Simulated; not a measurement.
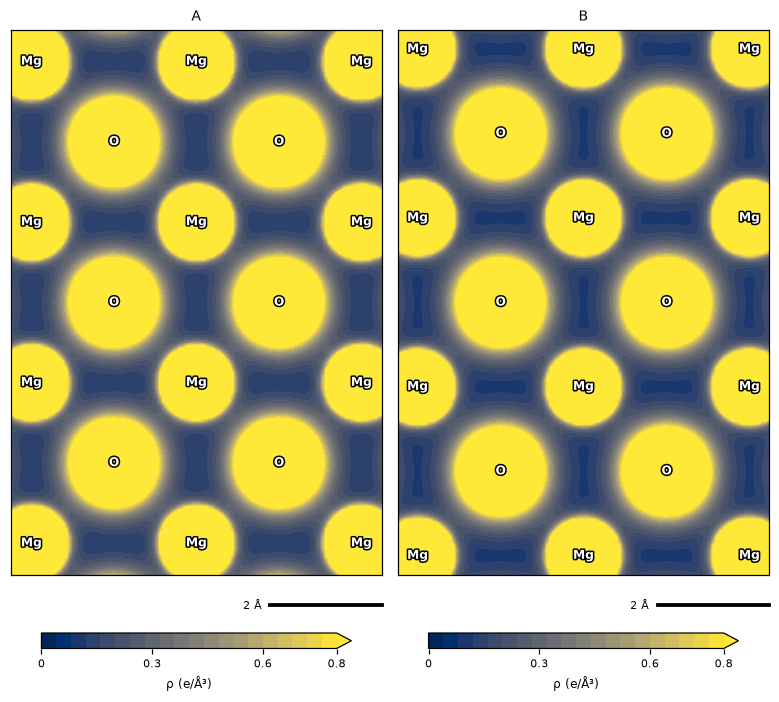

MgO. The valence electron density of two cells that differ in size and shape, on the (011) plane of each (indices in the axes of the calculation cell), at one length scale and on one colour scale; one has 8.8 and the other 9.6 Å³ an atom.

All numbers below come from an electronic-structure code, DFT, PBE, plane waves, PAW.

Core electrons are frozen (PAW), and the valence fields are smoothed inside the atomic spheres.

The larger cell:

```yaml
crystal:
  lattice:
    - [-0.03728, 2.10693, 2.10693]
    - [2.10693, -0.03728, 2.10693]
    - [2.10693, 2.10693, -0.03728]
  atoms:
    - { symbol: Mg, position: [0.00000, 0.00000, 0.00000] }
    - { symbol: O, position: [0.50000, 0.50000, 0.50000] }
```

The smaller cell: a = 2.964 Å, b = 2.964 Å, c = 2.964 Å, α = 58.22°, β = 58.22°, γ = 58.22°.

Q: Which is the denser cell? Describe the effect of the change.

A: Panel A is the smaller cell, by 8 % in volume. From the larger cell to the smaller, the shortest Mg–O contact goes from 2.13 to 2.07 Å, and the density at its midpoint from 0.32 to 0.36 e/Å³; the pressure goes from 0.3 to 15 GPa; the Kohn–Sham gap goes from 4.3 eV to 5.2 eV.

Timing: of two timed runs behind this (PBE single point; inputs of 2 atoms), the shorter needed 0.91 s of wall time and the longer 1 s, on 2 threads of AMD EPYC 7R13 (Zen 3). Launch command: `dft run input.yaml --threads 2 --pin off --max-ram 20275MiB --backend cpu --events-out ev --progress --plain --runs-dir out`. The hosts were shared, so the times are rough. The program was a development build.
